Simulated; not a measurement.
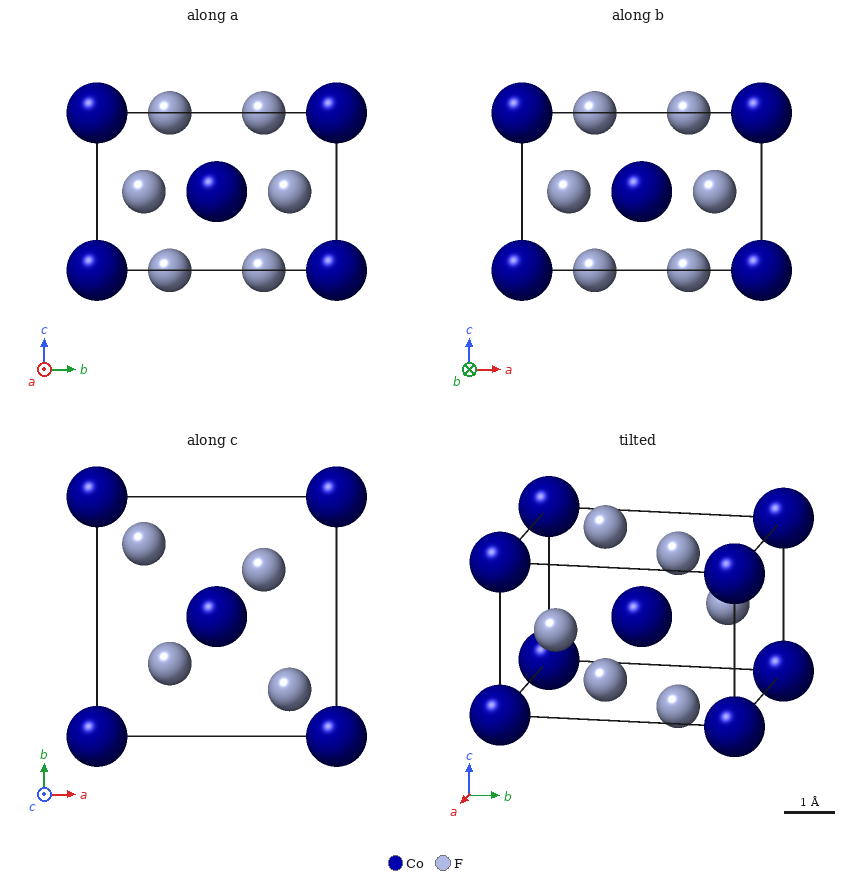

A spheres-only rendering, viewed along the a axis, along the b axis, along the c axis and slightly off an axis. Thin lines show the conventional unit cell, with boundary atoms drawn in all their periodic places.

Lattice parameters: a = 4.8659 Å, b = 4.8659 Å, c = 3.1986 Å, α = 90.000°, β = 90.000°, γ = 90.000°.

> Reconstruct the structure as a CIF with its space group and independent sites, with free fractional coordinates to two decimals.

```cif
data_structure
_symmetry_space_group_name_H-M 'P 42/m n m'
_symmetry_Int_Tables_number 136
_cell_length_a 4.8659
_cell_length_b 4.8659
_cell_length_c 3.1986
_cell_angle_alpha 90.000
_cell_angle_beta 90.000
_cell_angle_gamma 90.000
_cell_volume 75.73
loop_
_atom_site_label
_atom_site_type_symbol
_atom_site_symmetry_multiplicity
_atom_site_Wyckoff_symbol
_atom_site_fract_x
_atom_site_fract_y
_atom_site_fract_z
_atom_site_occupancy
Co1 Co 2 a 0.00 0.00 0.00 1
F1 F 4 f 0.30 0.30 0.00 1
```

What is drawn is a generated cell, made by putting these elements into a known structure type (the compound may or may not exist in this form); it hasn't been relaxed. The program was used for an electronic-structure calculation on it.

At this level of theory the cell isn't at rest (stretched, at -8 GPa), so its distances can differ from those at equilibrium, the more so the softer the solid.

Run time: the run behind this (6 atoms in its input) needed 1.8 min of wall time on one thread of Arm Neoverse V1. The command was `dft run input.yaml --threads 1 --pin off --max-ram 2560MiB --backend cpu --events-out ev --progress --plain --runs-dir out`. The host was shared, so the time is rough. The program was a development build.
